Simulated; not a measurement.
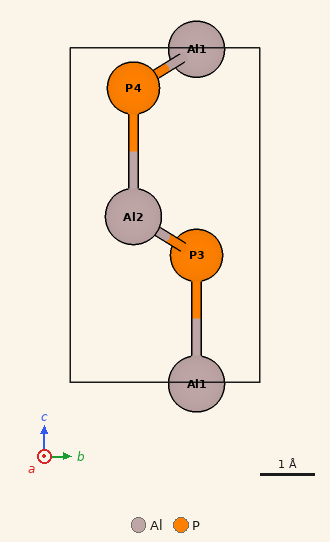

Fig. 1: The structure as given in the input (ball-and-stick view of the cell of the calculation, along the a axis; atoms are numbered from 1 in the order of the input). Near neighbours in the crystal (not all of them lie inside the picture): Al has 4 P at 2.39 to 2.45 Å; P has 4 Al at 2.39 to 2.45 Å.

## Two runs on AlP

System: AlP (P6₃mc, 4 atoms in the cell).
Method of the first run: DFT, PBE, plane waves, PAW, no spin polarisation.

The structure was built on a prototype by a generator. The geometry comes from this level: r2SCAN (a point of a series of strains). Text and figures count atoms from 1; the logs count them from 0 in places.

### Input file, the first run
```yaml
crystal:
  lattice:
    - [4.0598958521, 0.0, 0.0]
    - [-2.029947926, 3.5159729446, 0.0]
    - [0.0, 0.0, 6.2179333398]
  atoms:
    - { symbol: Al, position: [0.3333333333, 0.6666666667, -0.0044769983] }
    - { symbol: Al, position: [0.6666666667, 0.3333333333, 0.4955230017] }
    - { symbol: P, position: [0.3333333333, 0.6666666667, 0.3794769983] }
    - { symbol: P, position: [0.6666666667, 0.3333333333, 0.8794769983] }
kpoints:
  mp_grid: { grid: [12, 12, 4] }
  band_path:
    path:
      - [0.0, 0.0, 0.0]
      - [0.5, 0.0, 0.0]
      - [0.3333333333, 0.3333333333, 0.0]
      - [0.0, 0.0, 0.5]
      - [0.5, 0.0, 0.5]
      - [0.3333333333, 0.3333333333, 0.5]
    npoints: 1
hamiltonian:
  xc: pbe
scf:
  occupations: { method: fermi_dirac, width: 0.02 }
  n_extra_bands: 5
output:
  forces: true
  stress: true
  eigenvalues: true
```

Command:
```bash
dft run input.yaml --threads 4 --pin off --max-ram 4608MiB --backend cpu --events-out ev --progress --plain --runs-dir out
```

Hardware: 4 threads of Intel Xeon @ 2.70GHz, 189 GiB of memory available, shared host.

### Output, shortened to warnings, some set-up lines, iterations and results (the first run)
```
Basis set: ecut = 420 eV, 1725 PW (Γ), exchange–correlation on 60×60×90 points (8 copies of the dense FFT grid, shifted against one another)
Symmetry: 12 space group operations
k-points: 57 of 576 (time reversal used)
Initial density: superposition of atomic densities (neutral atoms: chi_scale 0, normalization atom), corrected by the library's trained network
[...]
SCF iter   1: F=—  HF=-2588.696260 eV  |F-HF|=—  |Δ(HF+E_count)|=         —  Δρ=1.09e-3  dr2=1.49e-3  ethr=1.77e-3  ⟨swp⟩=8.1  Hψ=6036  notcnv=0
SCF iter   2: F=—  HF=-2588.696132 eV  |F-HF|=—  |Δ(HF+E_count)|=   1.28e-4  Δρ=3.87e-4  dr2=8.96e-5  ethr=9.30e-6  ⟨swp⟩=2.8  Hψ=1877  notcnv=0  defer=50
SCF iter   3: F=—  HF=-2588.696270 eV  |F-HF|=—  |Δ(HF+E_count)|=   1.38e-4  Δρ=1.63e-4  dr2=1.70e-5  ethr=5.60e-7  ⟨swp⟩=2.6  Hψ=1140  notcnv=0  defer=50
SCF iter   4: F=—  HF=-2588.696298 eV  |F-HF|=—  |Δ(HF+E_count)|=   2.86e-5  Δρ=1.92e-5  dr2=3.42e-7  ethr=1.06e-7  ⟨swp⟩=2.2  Hψ=1096  notcnv=0  defer=50
SCF iter   5: F=-2588.696299 eV  HF=-2588.696299 eV  |F-HF|=3.23e-8  |Δ(HF+E_count)|=   2.44e-7  Δρ=5.30e-6  dr2=1.41e-8  ethr=2.14e-9  ⟨swp⟩=2.2  Hψ=1161  notcnv=0  defer=50
SCF iter   6: F=-2588.696299 eV  HF=-2588.696299 eV  |F-HF|=7.28e-11  |Δ(HF+E_count)|=   3.65e-8  Δρ=3.80e-7  dr2=1.39e-10  ethr=8.81e-11  ⟨swp⟩=7.3  Hψ=4048  notcnv=0
SCF 1 converged in 6 iterations: F = -2588.696299 eV  dr2 = 1.39e-10
NSCF: frozen V_eff on 6 k-points
SCF converged after 6 iterations
Free energy (F): -2588.696299 eV
Harris-Foulkes:  -2588.696299 eV  (|F-HF|=7.28e-11)
Internal energy: -2588.696299 eV  (E = F + TS)
E sigma→0 (E₀):  -2588.696299 eV
Fermi energy:    5.170941 eV
--- Per-component energies (eV) ---
  E_band       = 0.247121
  E_kinetic    = 182.678953
  E_local      = -179.285607  (includes V_loc(G=0)·N_el)
  E_nonlocal   = 87.853522
  E_hartree    = 54.324574
  E_xc         = -200.980940
  E_vxc        = -177.406521  (∫ρ·V_xc dr)
  E_paw        = -2073.238275  (= ΣΔE_a)
  E_vpaw       = -22.242486  (= ΣTr[D̂ρ^β])
  E_aug_tail   = 0.000001  (compensation charges beyond the density's cutoff)
  E_ewald      = -460.048527
  E_smearing   = -0.000000  (= −TS)
  E_closure    = -0.000000  (closes the sum)
  Σ components = -2588.696299   (vs F -2588.696299, Δ=0.00e0)
--- Forces (eV/Å), atoms counted from 1 ---
  atom   1  Al     0.00000000     0.00000000    -0.03984875
  atom   2  Al     0.00000000    -0.00000000    -0.03984875
  atom   3  P     -0.00000000     0.00000000     0.03984554
  atom   4  P     -0.00000000    -0.00000000     0.03984554
  max |Σ_I F_I| component: 6.42e-6 eV/Å
--- Stress (GPa, compression-positive) ---
       -6.993270      -0.000000       0.000000
       -0.000000      -6.993270       0.000000
        0.000000       0.000000       1.030168
  P = ⅓ Tr σ = -4.3188 GPa (-43.188 kbar)
```

The input of the second run differs as follows (lines with − go, lines with + come):
```diff
-  xc: pbe
+  xc: r2scan
-  occupations: { method: fermi_dirac, width: 0.02 }
+  occupations: { method: fixed }
```

How does the second run compare with the first run?

The total energies belong to different methods, so their difference says nothing on which is more stable or more accurate. The gap on the mesh goes from 1.31 to 1.75 eV. The pressure goes from −4.32 to −5.78 GPa. The largest force goes from 0.040 to 0.000 eV/Å. The functional changes from PBE to r2SCAN. The SCF takes 7 iterations against 6. The default cutoff goes from 420 to 500 eV with the change. The plane waves at Γ go from 1725 to 2261. On the same kind of shared host the second run took about 1.9 times as long.

### Output, shortened to warnings, some set-up lines, iterations and results (the second run)
```
Basis set: ecut = 500 eV, 2261 PW (Γ), exchange–correlation on 120×120×192 points (64 copies of the dense FFT grid, shifted against one another)
Symmetry: 12 space group operations
k-points: 57 of 576 (time reversal used)
Initial density: superposition of atomic densities (neutral atoms: chi_scale 0, normalization atom), corrected by the library's trained network
[...]
SCF iter   1: F=—  HF=-2601.822856 eV  |F-HF|=—  |Δ(HF+E_count)|=         —  Δρ=3.04e-3  dr2=7.72e-3  dr2_τ=1.97e-2  ethr=1.77e-3  ⟨swp⟩=5.4  Hψ=4443  notcnv=0  defer=162
SCF iter   2: F=—  HF=-2601.872536 eV  |F-HF|=—  |Δ(HF+E_count)|=   4.97e-2  Δρ=1.94e-3  dr2=3.16e-3  dr2_τ=3.64e-5  ethr=4.82e-5  ⟨swp⟩=3.5  Hψ=1987  notcnv=0  defer=170
SCF iter   3: F=—  HF=-2601.873096 eV  |F-HF|=—  |Δ(HF+E_count)|=   5.60e-4  Δρ=9.60e-4  dr2=1.57e-3  dr2_τ=2.18e-5  ethr=1.98e-5  ⟨swp⟩=2.6  Hψ=1298  notcnv=0  defer=169
SCF iter   4: F=—  HF=-2601.872720 eV  |F-HF|=—  |Δ(HF+E_count)|=   3.76e-4  Δρ=2.57e-4  dr2=1.04e-4  dr2_τ=4.74e-7  ethr=9.80e-6  ⟨swp⟩=2.6  Hψ=1200  notcnv=0  defer=169
SCF iter   5: F=—  HF=-2601.872705 eV  |F-HF|=—  |Δ(HF+E_count)|=   1.50e-5  Δρ=6.28e-5  dr2=5.18e-6  dr2_τ=3.06e-8  ethr=6.52e-7  ⟨swp⟩=2.0  Hψ=1165  notcnv=0  defer=162
SCF iter   6: F=—  HF=-2601.872705 eV  |F-HF|=—  |Δ(HF+E_count)|=   1.95e-7  Δρ=1.68e-5  dr2=3.76e-7  dr2_τ=1.45e-9  ethr=3.24e-8  ⟨swp⟩=2.8  Hψ=1239  notcnv=0  defer=161
SCF iter   7: F=-2601.872705 eV  HF=-2601.872705 eV  |F-HF|=2.23e-9  |Δ(HF+E_count)|=   4.92e-8  Δρ=3.42e-6  dr2=1.65e-8  dr2_τ=8.29e-11  ethr=6.25e-10  ⟨swp⟩=12.5  Hψ=5896  …
SCF 1 converged in 7 iterations: F = -2601.872705 eV  dr2 = 1.65e-8
NSCF: frozen V_eff on 6 k-points
SCF converged after 7 iterations
Free energy (F): -2601.872705 eV
Harris-Foulkes:  -2601.872705 eV  (|F-HF|=2.23e-9)
Internal energy: -2601.872705 eV  (E = F + TS)
E sigma→0 (E₀):  -2601.872705 eV
Fermi energy:    4.371602 eV
--- Per-component energies (eV) ---
  E_band       = -4.748276
  E_kinetic    = 183.156191
  E_local      = -177.807645  (includes V_loc(G=0)·N_el)
  E_nonlocal   = 85.258039
  E_hartree    = 54.665766
  E_xc         = -189.221524
  E_vxc        = -190.570906  (∫ρ·V_xc dr)
  E_paw        = -2097.573104  (= ΣΔE_a)
  E_vpaw       = -22.225018  (= ΣTr[D̂ρ^β])
  E_aug_tail   = -0.000001  (compensation charges beyond the density's cutoff)
  E_vtau       = 8.110494  (kinetic-family band-sum trace: ∫τ·v_τ [+ j·A + Jᵃ·Aᵃ] dr)
  E_ewald      = -460.048527
  E_core_change = -0.301900  (= ΣΔE_core)
  E_smearing   = -0.000000  (= −TS)
  E_closure    = 0.000000  (closes the sum)
  Σ components = -2601.872705   (vs F -2601.872705, Δ=0.00e0)
--- Forces (eV/Å), atoms counted from 1 ---
  atom   1  Al    -0.00000000     0.00000000     0.00018022
  atom   2  Al    -0.00000000    -0.00000000     0.00018022
  atom   3  P      0.00000000     0.00000000    -0.00020316
  atom   4  P     -0.00000000    -0.00000000    -0.00020316
  max |Σ_I F_I| component: 4.59e-5 eV/Å
--- Stress (GPa, compression-positive) ---
       -8.680753      -0.000000       0.000000
       -0.000000      -8.680753       0.000000
        0.000000       0.000000       0.031370
  P = ⅓ Tr σ = -5.7767 GPa (-57.767 kbar)
```

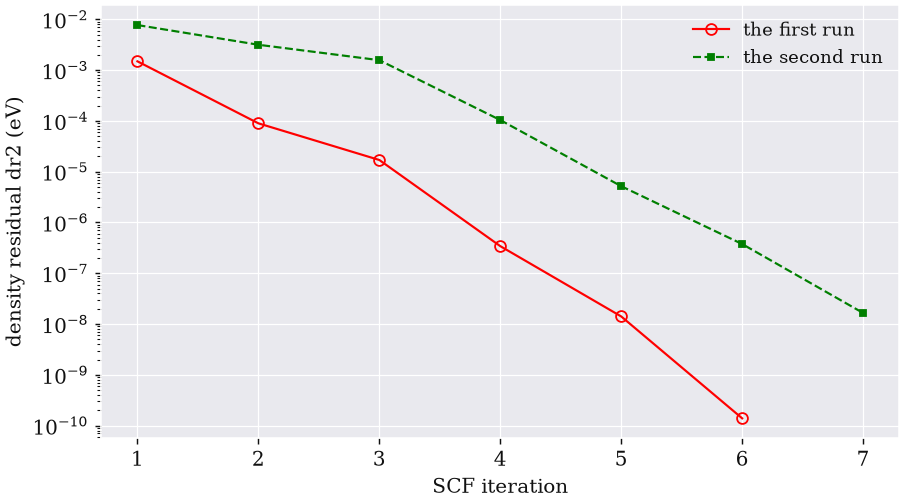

Fig. 2: Convergence of the two runs: density residual dr2 against the SCF iteration. The first run takes 6 iterations in all, and the second run takes 7.

### The two runs side by side

| quantity | the first run | the second run |
| --- | --- | --- |
| outcome | converged | converged |
| free energy per atom (eV) | −647.1741 | −650.4682 |
| gap on the mesh (eV) | 1.31 | 1.75 |
| pressure (GPa) | −4.32 | −5.78 |
| largest force (eV/Å) | 0.040 | 0.000 |
| SCF iterations | 6 | 7 |
| irreducible k-points | 57 | 57 |
| plane waves at Γ | 1725 | 2261 |
| wall time (shared host) | 3.2 s | 6.3 s |
